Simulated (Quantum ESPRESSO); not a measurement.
## NdO: projected density-of-states run (part 1 of 2)

- system: NdO (Fm-3m, 2 atoms in the cell)
- method: Kohn-Sham DFT of a periodic cell, LDA, DFT+U, SSSP 1.3 efficiency PBE, no spin polarisation (Quantum ESPRESSO 7.5)

The structure was built on a prototype by a generator; it need not be a known phase.

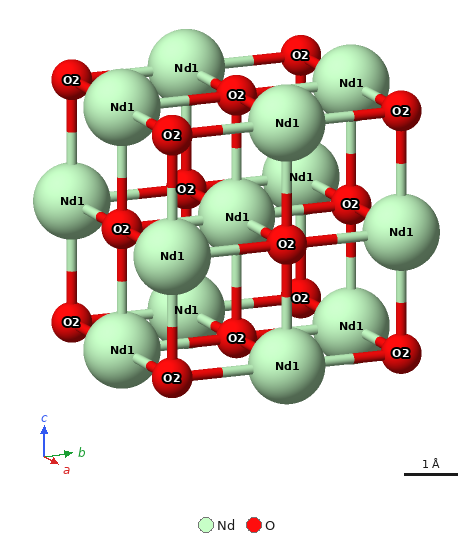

*The structure as given in the input (ball-and-stick view of the cell 4 times as large as that of the calculation, set on its symmetry axes, seen slightly off an axis; atoms are numbered from 1 in the order of the input).*

Near neighbours in the crystal (not all of them lie inside the picture): Nd has 6 O at 2.40 Å; O has 6 Nd at 2.40 Å.

**The input**
```
&CONTROL
  calculation = 'scf'
  prefix = 'pwscf'
  outdir = './tmp'
  pseudo_dir = './pseudo'
  tprnfor = .true.
  disk_io = 'low'
/
&SYSTEM
  ibrav = 0
  nat = 2
  ntyp = 2
  ecutwfc = 55
  ecutrho = 440
  nbnd = 19
  input_dft = 'pz'
  occupations = 'smearing'
  smearing = 'gaussian'
  degauss = 0.00367493
  nosym = .true.
/
&ELECTRONS
  conv_thr = 8d-08
  electron_maxstep = 120
  mixing_beta = 0.3
  mixing_ndim = 12
  startingpot = 'file'
  mixing_fixed_ns = 8
/
ATOMIC_SPECIES
Nd   144.2420 Nd.paw.z_14.atompaw.wentzcovitch.v1.2.upf
O     15.9990 O.pbe-n-kjpaw_psl.0.1.UPF
CELL_PARAMETERS angstrom
   0.0000000000    2.3987819200    2.3987819200
   2.3987819200    0.0000000000    2.3987819200
   2.3987819200    2.3987819200    0.0000000000
ATOMIC_POSITIONS crystal
Nd     0.5000000000    0.5000000000    0.5000000000
O      0.0000000000    0.0000000000    0.0000000000
K_POINTS automatic
6 6 6 0 0 0
HUBBARD {ortho-atomic}
U Nd-4f 4.0
```

**File nscf.in**
```
&CONTROL
  calculation = 'nscf'
  prefix = 'pwscf'
  outdir = './tmp'
  pseudo_dir = './pseudo'
  disk_io = 'low'
/
&SYSTEM
  ibrav = 0
  nat = 2
  ntyp = 2
  ecutwfc = 55
  ecutrho = 440
  nbnd = 19
  input_dft = 'pz'
  occupations = 'tetrahedra_opt'
  nosym = .true.
/
&ELECTRONS
  conv_thr = 1d-08
  electron_maxstep = 120
  mixing_beta = 0.3
  mixing_ndim = 12
  startingpot = 'file'
  mixing_fixed_ns = 8
/
ATOMIC_SPECIES
Nd   144.2420 Nd.paw.z_14.atompaw.wentzcovitch.v1.2.upf
O     15.9990 O.pbe-n-kjpaw_psl.0.1.UPF
CELL_PARAMETERS angstrom
   0.0000000000    2.3987819200    2.3987819200
   2.3987819200    0.0000000000    2.3987819200
   2.3987819200    2.3987819200    0.0000000000
ATOMIC_POSITIONS crystal
Nd     0.5000000000    0.5000000000    0.5000000000
O      0.0000000000    0.0000000000    0.0000000000
K_POINTS automatic
9 9 9 0 0 0
HUBBARD {ortho-atomic}
U Nd-4f 4.0
```

**File projwfc.in**
```
&PROJWFC
  prefix = 'pwscf'
  outdir = './tmp'
  filpdos = 'p'
  Emin = 3
  Emax = 28
  DeltaE = 0.05
/
```

**File start.in**
```
&CONTROL
  calculation = 'scf'
  prefix = 'pwscf'
  outdir = './tmp'
  pseudo_dir = './pseudo'
  disk_io = 'nowf'
/
&SYSTEM
  ibrav = 0
  nat = 2
  ntyp = 2
  ecutwfc = 55
  ecutrho = 440
  nbnd = 19
  input_dft = 'pz'
  occupations = 'smearing'
  smearing = 'gaussian'
  degauss = 0.00367493
  nosym = .true.
/
&ELECTRONS
  conv_thr = 8d-08
  electron_maxstep = 1
  mixing_beta = 0.3
  mixing_ndim = 12
  scf_must_converge = .false.
/
ATOMIC_SPECIES
Nd   144.2420 Nd.paw.z_14.atompaw.wentzcovitch.v1.2.upf
O     15.9990 O.pbe-n-kjpaw_psl.0.1.UPF
CELL_PARAMETERS angstrom
   0.0000000000    2.3987819200    2.3987819200
   2.3987819200    0.0000000000    2.3987819200
   2.3987819200    2.3987819200    0.0000000000
ATOMIC_POSITIONS crystal
Nd     0.5000000000    0.5000000000    0.5000000000
O      0.0000000000    0.0000000000    0.0000000000
K_POINTS automatic
6 6 6 0 0 0
HUBBARD {ortho-atomic}
U Nd-4f 4.0
```

Machine: 1 thread of Arm Neoverse V1, 24 GiB of memory available, shared host.

Launched with:
```bash
OMP_NUM_THREADS=1 pw.x -in start.in > start.out
cp occup.txt tmp/pwscf.save/occup.txt
OMP_NUM_THREADS=1 pw.x -in pw.in > pw.out
OMP_NUM_THREADS=1 pw.x -in nscf.in > nscf.out
OMP_NUM_THREADS=1 projwfc.x -in projwfc.in > projwfc.out
```

**The program's output**
```
This program is part of the open-source Quantum ESPRESSO suite
     for quantum simulation of materials; please cite
         "P. Giannozzi et al., J. Phys.:Condens. Matter 21 395502 (2009);
         "P. Giannozzi et al., J. Phys.:Condens. Matter 29 465901 (2017);
         "P. Giannozzi et al., J. Chem. Phys. 152 154105 (2020);
          URL
     in publications or presentations arising from this work. More details at

     file Nd.paw.z_14.atompaw.wentzcovitch.v1.2.upf: wavefunction(s)  6S 0P 5D 0D 0F renormalized
     file O.pbe-n-kjpaw_psl.0.1.UPF: wavefunction(s)  2P renormalized

     IMPORTANT: XC functional enforced from input :
     Exchange-correlation= PZ
                           (   1   1   0   0   0   0   0)
     Any further DFT definition will be discarded
     Please, verify this is what you really want

     G-vector sticks info
     --------------------
     sticks:   dense  smooth     PW     G-vecs:    dense   smooth      PW
     Sum        1261     625    199                29123    10177    1837

     Using Slab Decomposition

     bravais-lattice index     =            0
     lattice parameter (alat)  =       6.4107  a.u.
     unit-cell volume          =     186.2940 (a.u.)^3
     number of atoms/cell      =            2
     number of atomic types    =            2
     number of electrons       =        20.00
     number of Kohn-Sham states=           19
     kinetic-energy cutoff     =      55.0000  Ry
     charge density cutoff     =     440.0000  Ry
     scf convergence threshold =      8.0E-08
     mixing beta               =       0.3000
     number of iterations used =           12  plain     mixing
     Exchange-correlation= PZ
                           (   1   1   0   0   0   0   0)
     Hubbard projectors: ortho-atomic
     Hubbard parameters of DFT+U (Dudarev formulation) in eV:
     U(Nd-4f) =  4.0000

     Internal variables: lda_plus_u =T, lda_plus_u_kind = 0

     Internal variables: orbital_resolved =F, hub_pot_fix =F, apply_U = F

     celldm(1)=   6.410688  celldm(2)=   0.000000  celldm(3)=   0.000000
     celldm(4)=   0.000000  celldm(5)=   0.000000  celldm(6)=   0.000000

     crystal axes: (cart. coord. in units of alat)
               a(1) = (   0.000000   0.707107   0.707107 )
               a(2) = (   0.707107   0.000000   0.707107 )
               a(3) = (   0.707107   0.707107   0.000000 )

     reciprocal axes: (cart. coord. in units 2 pi/alat)
               b(1) = ( -0.707107  0.707107  0.707107 )
               b(2) = (  0.707107 -0.707107  0.707107 )
               b(3) = (  0.707107  0.707107 -0.707107 )

     PseudoPot. # 1 for Nd read from file:
     Nd.paw.z_14.atompaw.wentzcovitch.v1.2.upf
     Pseudo is Projector augmented-wave + core cor, Zval = 14.0
     Generated using ATOMPAW code
     Shape of augmentation charge: BESSEL
     Using radial grid of 1105 points,  8 beta functions with:
                l(1) =   0
                l(2) =   0
                l(3) =   1
                l(4) =   1
                l(5) =   2
                l(6) =   2
                l(7) =   3
                l(8) =   3
     Q(r) pseudized with 0 coefficients

     PseudoPot. # 2 for O  read from file:
     O.pbe-n-kjpaw_psl.0.1.UPF
     Pseudo is Projector augmented-wave + core cor, Zval =  6.0
     Generated using "atomic" code by A. Dal Corso  v.5.0.99 svn rev. 10869
     Shape of augmentation charge: BESSEL
     Using radial grid of 1095 points,  4 beta functions with:
                l(1) =   0
                l(2) =   0
                l(3) =   1
                l(4) =   1
     Q(r) pseudized with 0 coefficients

     atomic species   valence    mass     pseudopotential
     Nd               14.00   144.24200     Nd( 1.00)
     O                 6.00    15.99900     O ( 1.00)

     No symmetry found

   Cartesian axes

     site n.     atom                  positions (alat units)
         1        Nd     tau(   1) = (   0.7071068   0.7071068   0.7071068  )
         2        O      tau(   2) = (   0.0000000   0.0000000   0.0000000  )

     number of k points=   112  Gaussian smearing, width (Ry)=  0.0037

     Number of k-points >= 100: set verbosity='high' to print them.

     Dense  grid:    29123 G-vectors     FFT dimensions: (  45,  45,  45)

     Smooth grid:    10177 G-vectors     FFT dimensions: (  32,  32,  32)

     The initial density is read from file :
     ./tmp/pwscf.save/charge-density

     Number of Hubbard iterations with fixed ns =  8

     STARTING HUBBARD OCCUPATIONS:

     =================== HUBBARD OCCUPATIONS ===================
     ------------------------ ATOM    1 ------------------------
     Tr[ns(  1)] =   3.00000
     eigenvalues:
      -0.000 -0.000 -0.000  0.000  0.000  0.500  1.000
     eigenvectors (columns):
      -0.501 -0.101 -0.033  0.128  0.483  0.668  0.205
       0.221 -0.450 -0.214  0.555 -0.385  0.111  0.484
      -0.439  0.585 -0.557  0.264 -0.251 -0.147  0.028
       0.400  0.486  0.308  0.418 -0.126  0.487 -0.286
      -0.151 -0.410 -0.169  0.433  0.134 -0.135 -0.746
      -0.505  0.008  0.721  0.294 -0.208 -0.284  0.119
       0.263  0.203  0.007  0.396  0.691 -0.429  0.266
     occupation matrix ns (before diag.):
       0.265  0.136 -0.043  0.104 -0.198 -0.071 -0.089
       0.136  0.240  0.006 -0.111 -0.368  0.042  0.105
      -0.043  0.006  0.011 -0.044 -0.011  0.024  0.039
       0.104 -0.111 -0.044  0.200  0.180 -0.103 -0.180
      -0.198 -0.368 -0.011  0.180  0.566 -0.070 -0.169
      -0.071  0.042  0.024 -0.103 -0.070  0.055  0.093
      -0.089  0.105  0.039 -0.180 -0.169  0.093  0.163

     Number of occupied Hubbard levels =    3.0000

     Atomic wfc used for Hubbard projectors are orthogonalized

     Starting wfcs are   36 randomized atomic wfcs

     Self-consistent Calculation

     iteration #  1     ecut=    55.00 Ry     beta= 0.30
     Davidson diagonalization with overlap
     c_bands:  1 eigenvalues not converged
     c_bands:  2 eigenvalues not converged
     c_bands:  2 eigenvalues not converged
     c_bands:  1 eigenvalues not converged
     c_bands:  1 eigenvalues not converged
     ethr =  1.00E-05,  avg # of iterations = 12.3

     =================== HUBBARD OCCUPATIONS ===================
     ------------------------ ATOM    1 ------------------------
     Tr[ns(  1)] =   9.87205
     eigenvalues:
       0.003  0.092  0.951  0.964  0.973  0.974  0.979
     eigenvectors (columns):
       0.156  0.420  0.005  0.822  0.200  0.281 -0.062
      -0.530 -0.417  0.186  0.242 -0.282  0.290 -0.537
      -0.622  0.229  0.410 -0.019  0.534 -0.303  0.125
      -0.253  0.250  0.100 -0.254 -0.180  0.739  0.470
      -0.174 -0.036  0.116  0.379 -0.616 -0.409  0.514
      -0.364  0.583 -0.572 -0.129 -0.260 -0.162 -0.299
       0.285  0.440  0.668 -0.200 -0.340 -0.075 -0.344
     occupation matrix ns (before diag.):
       0.788  0.233  0.009 -0.052  0.036 -0.160 -0.204
       0.233  0.547 -0.238 -0.040 -0.106  0.030  0.307
       0.009 -0.238  0.548 -0.204 -0.098 -0.332  0.077
      -0.052 -0.040 -0.204  0.857 -0.033 -0.218 -0.030
       0.036 -0.106 -0.098 -0.033  0.943 -0.042  0.060
      -0.160  0.030 -0.332 -0.218 -0.042  0.539 -0.116
      -0.204  0.307  0.077 -0.030  0.060 -0.116  0.715

     Number of occupied Hubbard levels =    9.8721

     RESET ns to initial values (iter <= mixing_fixed_ns)

     total energy              =    -543.37655129 Ry
     estimated scf accuracy    <      47.22345162 Ry

     iteration #  2     ecut=    55.00 Ry     beta= 0.30
     Davidson diagonalization with overlap
     ethr =  1.00E-02,  avg # of iterations =  4.4

     RESET ns to initial values (iter <= mixing_fixed_ns)

     total energy              =    -566.08598600 Ry
     estimated scf accuracy    <      19.73340073 Ry

     iteration #  3     ecut=    55.00 Ry     beta= 0.30
     Davidson diagonalization with overlap
     ethr =  1.00E-02,  avg # of iterations =  2.4

     RESET ns to initial values (iter <= mixing_fixed_ns)

     total energy              =    -565.46194404 Ry
     estimated scf accuracy    <       8.37159132 Ry

     iteration #  4     ecut=    55.00 Ry     beta= 0.30
     Davidson diagonalization with overlap
     ethr =  1.00E-02,  avg # of iterations =  1.2

     RESET ns to initial values (iter <= mixing_fixed_ns)

     total energy              =    -563.64752361 Ry
     estimated scf accuracy    <       5.95737315 Ry

     iteration #  5     ecut=    55.00 Ry     beta= 0.30
     Davidson diagonalization with overlap
     ethr =  1.00E-02,  avg # of iterations =  3.6

     RESET ns to initial values (iter <= mixing_fixed_ns)

     total energy              =    -564.41216010 Ry
     estimated scf accuracy    <       0.55958971 Ry

     iteration #  6     ecut=    55.00 Ry     beta= 0.30
     Davidson diagonalization with overlap
     ethr =  2.80E-03,  avg # of iterations =  2.1

     RESET ns to initial values (iter <= mixing_fixed_ns)

     total energy              =    -564.51614148 Ry
     estimated scf accuracy    <       0.08568258 Ry

     iteration #  7     ecut=    55.00 Ry     beta= 0.30
     Davidson diagonalization with overlap
     ethr =  4.28E-04,  avg # of iterations =  3.3

     RESET ns to initial values (iter <= mixing_fixed_ns)

     total energy              =    -564.67180314 Ry
     estimated scf accuracy    <       0.81968305 Ry

     iteration #  8     ecut=    55.00 Ry     beta= 0.30
     Davidson diagonalization with overlap
     ethr =  4.28E-04,  avg # of iterations =  1.0

     RESET ns to initial values (iter <= mixing_fixed_ns)

     total energy              =    -564.58943530 Ry
     estimated scf accuracy    <       0.82240799 Ry

     iteration #  9     ecut=    55.00 Ry     beta= 0.30
     Davidson diagonalization with overlap
     ethr =  4.28E-04,  avg # of iterations =  1.1

     total energy              =    -564.59502218 Ry
     estimated scf accuracy    <       0.74567363 Ry
```

The Quantum ESPRESSO run behind this (2 atoms in its input) needed 9.5 min of wall time on one thread of Arm Neoverse V1. The machine was shared, so the time is rough.
